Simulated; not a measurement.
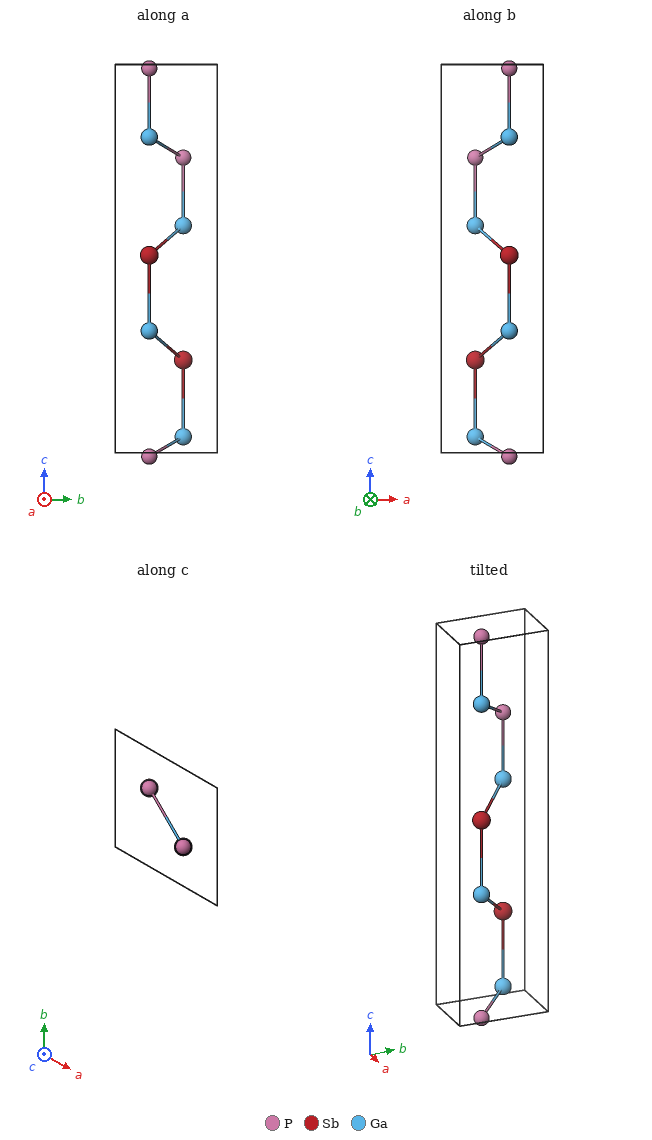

We look at a ball-and-stick model of the crystal along the a axis, along the b axis, along the c axis and slightly off an axis. The outline marks the conventional unit cell.

Lattice parameters: a = 4.0894 Å, b = 4.0894 Å, c = 13.4832 Å, α = 90.000°, β = 90.000°, γ = 120.000°.

Question: Express the structure as a CIF in P1 with every atom of the cell, with free fractional coordinates to two decimals.

Answer:
```cif
data_structure
_symmetry_space_group_name_H-M 'P 1'
_symmetry_Int_Tables_number 1
_cell_length_a 4.0894
_cell_length_b 4.0894
_cell_length_c 13.4832
_cell_angle_alpha 90.000
_cell_angle_beta 90.000
_cell_angle_gamma 120.000
_cell_volume 195.27
loop_
_atom_site_label
_atom_site_type_symbol
_atom_site_fract_x
_atom_site_fract_y
_atom_site_fract_z
_atom_site_occupancy
P1 P 0.6667 0.3333 0.99 1
Sb1 Sb 0.6667 0.3333 0.51 1
P2 P 0.3333 0.6667 0.76 1
Sb2 Sb 0.3333 0.6667 0.24 1
Ga1 Ga 0.6667 0.3333 0.81 1
Ga2 Ga 0.6667 0.3333 0.31 1
Ga3 Ga 0.3333 0.6667 0.58 1
Ga4 Ga 0.3333 0.6667 0.04 1
```

The cell started as a structure type filled with these elements by a generator (whether the compound takes this form wasn't checked). Earlier steps of the study, as a rule a relaxation of our own, may have changed the cell and positions, so they can lie some per cent off the listed ones. It was run through an electronic-structure code as a DFT input.
